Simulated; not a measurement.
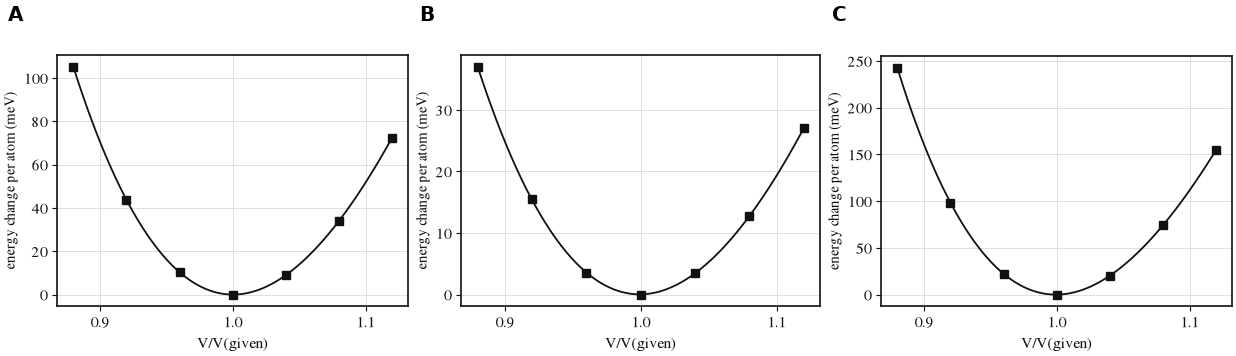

Each panel shows the energy change per atom against V/V(given) for one of these solids: Ru, P6_3/mmc (No. 194), 13.8 Å³/atom; Ti, P6/mmm (No. 191), 17.1 Å³/atom; Yb, Fm-3m (No. 225), 35.6 Å³/atom.

Calculation: plane-wave DFT, scalar-relativistic PAW made under PBE with cores redone for the functional, no dispersion; the given relaxed cell is scaled uniformly, energy at zero smearing counts from the unscaled cell, pressure at the given Fermi-Dirac smearing is positive in compression. Level: PBE, spin-polarised. The state reached is without moments.

**Match the panels to the solids.**

A is Ti (energy change per atom from 0 meV to 105 meV, V0 17.14 Å³/atom, B0 112 GPa); B is Yb (energy change per atom from 0.00 meV to 37.02 meV, V0 35.6 Å³/atom, B0 19.6 GPa); C is Ru (energy change per atom from 0 meV to 243 meV, V0 13.82 Å³/atom, B0 308 GPa).

Cost: 21 timed runs behind this (PBE equation of state) took 3.8 to 21 s of wall time each (median 16 s), on 2 to 4 threads of Arm Neoverse V1 (where recorded). Some hosts were shared with other jobs. The program was a development build.
